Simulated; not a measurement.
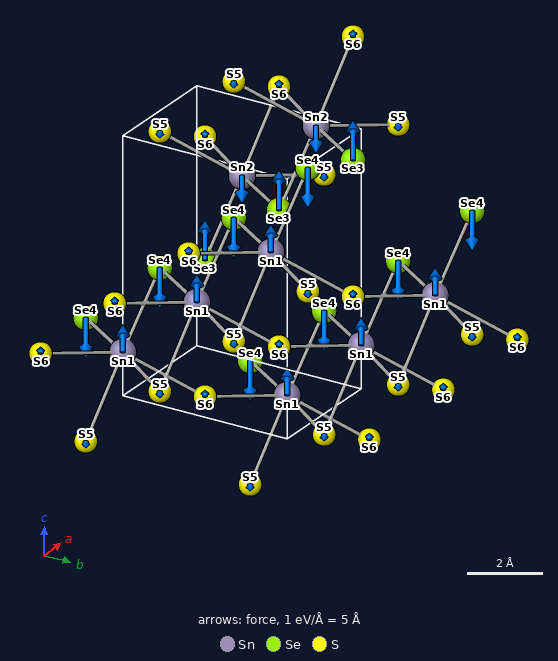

Starting geometry of solid SnSeS (built on the CrClO-59 type type) with the computed forces as blue arrows. A ball-and-stick model of the cell of the calculation, repeated 2 × 1 × 1 with one cell outlined, seen from a free direction.

Level of theory: DFT, r2SCAN+rVV10, plane waves, PAW.

Input file:
```yaml
crystal:
  lattice:
    - [3.7578092358, 0.0, 0.0]
    - [0.0, 5.1988953685, 0.0]
    - [0.0, 0.0, 7.694010807]
  atoms:
    - { symbol: Sn, position: [0.0, 0.0, 0.1672850548] }
    - { symbol: Sn, position: [0.5, 0.5, 0.8327149452] }
    - { symbol: Se, position: [0.0, 0.5, 0.6043922082] }
    - { symbol: Se, position: [0.5, 0.0, 0.3956077918] }
    - { symbol: S, position: [0.5, 0.0, 0.920517985] }
    - { symbol: S, position: [0.0, 0.5, 0.079482015] }
kpoints:
  mp_grid: { grid: [6, 4, 4] }
hamiltonian:
  xc: r2scan
  dispersion: rvv10
scf:
  occupations: { method: fermi_dirac, width: 0.03 }
relax:
  f_tol: 0.01
  cell: {}
  max_steps: 120
output:
  write_density: true
  write_potential: true
  elf: true
  volumetric_format: npy
```

Launched with:
```bash
dft run input.yaml --threads 2 --pin off --max-ram 2211MiB --backend cpu --events-out ev --progress --plain --runs-dir out
```

**What follows when this structure is relaxed?**

It isn't relaxed: the largest force vector, on Se atoms, is 0.24 eV/Å. The final displacements follow the starting forces only in part (cosine between the two patterns 0.44). Over 5 accepted moves (7 points after the start) the energy falls by 1.8 meV per atom. The largest force component goes from 0.24 to 0.0028 eV/Å. The pressure goes from −0.10 to 0.01 GPa. The line search rejected the trial step at point 1 of the run, counted from 0. At 1 point the geometry stayed and the basis and grid were re-selected for the new cell (energy shift of less than 0.05 meV per atom at most each time). The largest moves relative to the cell, 0.050 Å, are those of Se3 and Se4. Se4 goes along −c. By element the largest moves are Se 0.050 Å, Sn 0.029 Å, S 0.021 Å. The drawn cell changes as follows: a 3.758 → 3.742 Å (−0.4 %), b 5.199 → 5.258 Å (+1.1 %), c 7.694 → 7.719 Å (+0.3 %); the volume changes by +1.0 %. Some distances before and after: Sn1–S6 2.686 → 2.703 Å, Sn1–Se4 2.572 → 2.556 Å, Sn1–S5 2.671 → 2.664 Å. Bond angles that change, for instance: Sn2–S5–Sn2 150.9° → 153.2°, S5–Sn2–S5 150.9° → 153.2°. The space group stays Pmmn (No. 59).

The r2SCAN+rVV10 relaxation behind this (6 atoms in its input) needed 6.7 min (wall time) on 2 threads of Intel Xeon at 2.5 GHz (Skylake/Cascade Lake), with a peak memory of 1 GiB. The host was shared, and the program was a development build.
